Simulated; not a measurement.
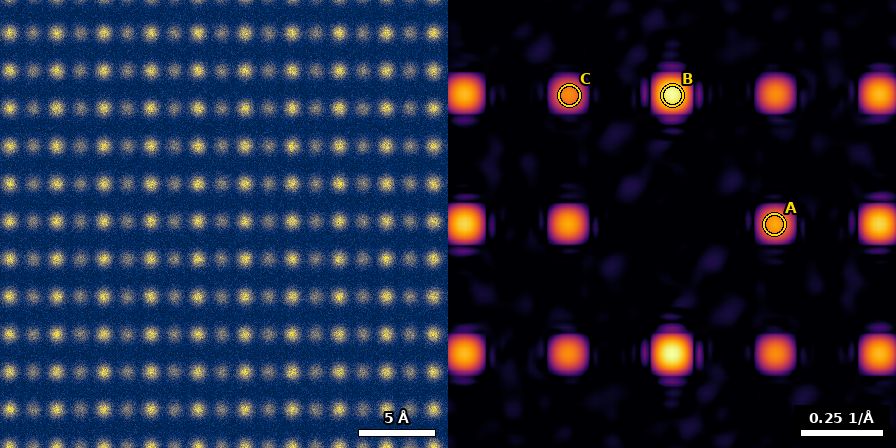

Dark-field STEM-like image of Zr (P6/mmm, No. 191) along [210]. Simulated incoherent Z contrast: every atom adds Z^1.7 spread by a probe of 0.74 Å full width; channelling and multiple scattering are left out. The display is stretched by a gamma of 0.8; percentages refer to the linear signal. Shot noise was added. Model: a calculation's starting geometry; the starting structure was generated, so it need not be a known form of this composition.

The right panel is the modulus of the image's Fourier transform on a logarithmic scale.

a = 5.043 Å, b = 5.043 Å, c = 3.153 Å, α = 90.00°, β = 90.00°, γ = 120.00°

Question: Index the marked spots and give their plane spacings (the zone axis points at the viewer; indices equivalent by symmetry, or all signs reversed, are as good).

Answer: A: (001), d = 3.15 Å; B: (1 -2 0), d = 2.52 Å; C: (1 -2 -1), d = 1.97 Å. A and B enclose 90°, and every spot obeys the zone law hu + kv + lw = 0 for [210].

The calculation behind this (3 atoms in its input) took 24 s on one thread of Intel Xeon Platinum 8259CL (Skylake/Cascade Lake). The host was shared with other jobs. The program was a development build.
